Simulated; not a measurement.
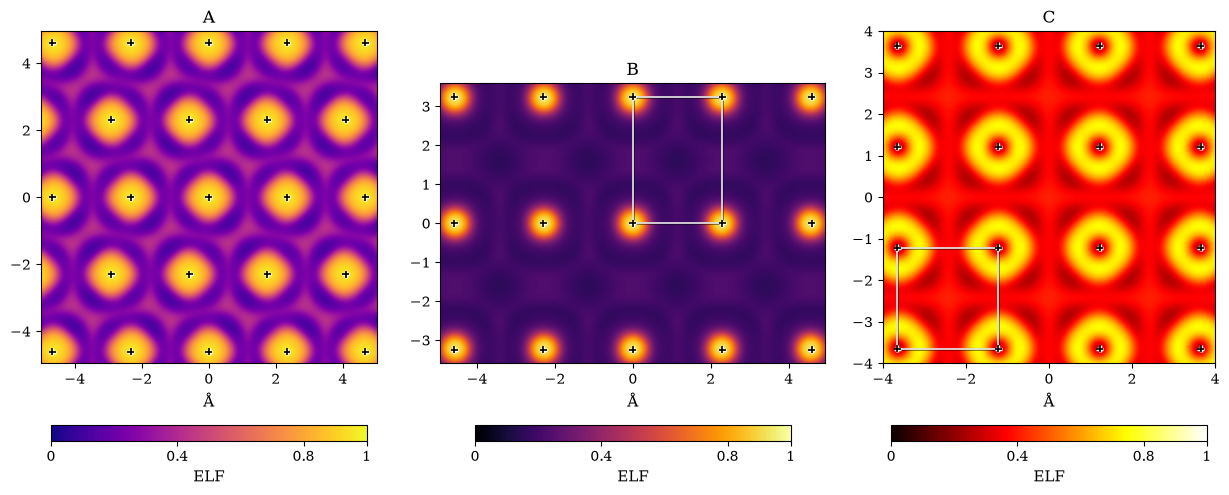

The electron localisation function of 3 systems, each on a plane through atoms (crosses mark nuclei in the plane).

These are results of DFT, LDA (PW92), plane waves (420 eV) with PAW, scalar-relativistic, not measurements.

System 1: Cu, the (011) plane of the conventional cell. Space group Pm-3m; set up as Cu, simple cubic; a generated structure, not necessarily the stable one; changed on purpose from its base cell (volume × 0.96); computed pressure about 6 GPa in this cell; computed without spin polarisation.

System 2: Cr, the (011̄) plane of the conventional cell. Space group Fddd; set up as Cr, beta-Sn type; a generated structure, not necessarily the stable one; a base cell at its own volume; the program warned that a starting moment wasn't kept; spin-polarised, but the moments vanished.

```yaml
crystal:
  lattice:
    - [-0.00007, -0.00007, 2.33275]
    - [-3.39996, 3.39996, 0.00000]
    - [-5.56079, -5.56079, 0.00025]
  atoms:
    - { symbol: Cr, position: [0.25000, 0.25000, 0.75000] }
    - { symbol: Cr, position: [0.75000, 0.75000, 0.75000] }
    - { symbol: Cr, position: [0.25000, 0.75000, 0.25000] }
    - { symbol: Cr, position: [0.75000, 0.25000, 0.25000] }
    - { symbol: Cr, position: [0.00000, 0.00002, 0.50000] }
    - { symbol: Cr, position: [0.50000, 0.50002, 0.50000] }
    - { symbol: Cr, position: [0.00000, 0.50002, 0.00000] }
    - { symbol: Cr, position: [0.50000, 0.00002, 0.00000] }
```

System 3: Re, the (010) plane of the conventional cell. Space group Pm-3m; set up as Re, simple cubic; a generated structure, not necessarily the stable one; changed on purpose from its base cell (volume × 0.88); computed pressure about 49 GPa in this cell; computed without spin polarisation.

```cif
data_structure
_symmetry_space_group_name_H-M 'P 1'
_symmetry_Int_Tables_number 1
_cell_length_a 2.4336
_cell_length_b 2.4336
_cell_length_c 2.4336
_cell_angle_alpha 90.000
_cell_angle_beta 90.000
_cell_angle_gamma 90.000
_cell_volume 14.41
loop_
_atom_site_label
_atom_site_type_symbol
_atom_site_fract_x
_atom_site_fract_y
_atom_site_fract_z
_atom_site_occupancy
Re1 Re 0.00000 0.00000 0.00000 1
```

Which map belongs to which system?

Answer. Panel A is system 2, Cr: the plane holds Cr. Cr–Cr (2.33 Å): the ELF is about 0.25 at the midpoint: no localised pair shows between them. Panel B is system 1, Cu: the plane holds Cu. Cu–Cu (2.30 Å): the ELF is about 0.20 at the midpoint; no localised pair shows between them. Panel C is system 3, Re: the plane holds Re. Re–Re (2.43 Å): the ELF is about 0.35 at the midpoint.

Run times: 3 timed runs behind this took 1 to 96 s of wall time each, on 2 threads of Arm Neoverse V1. The hosts were shared, and the program was a development build.
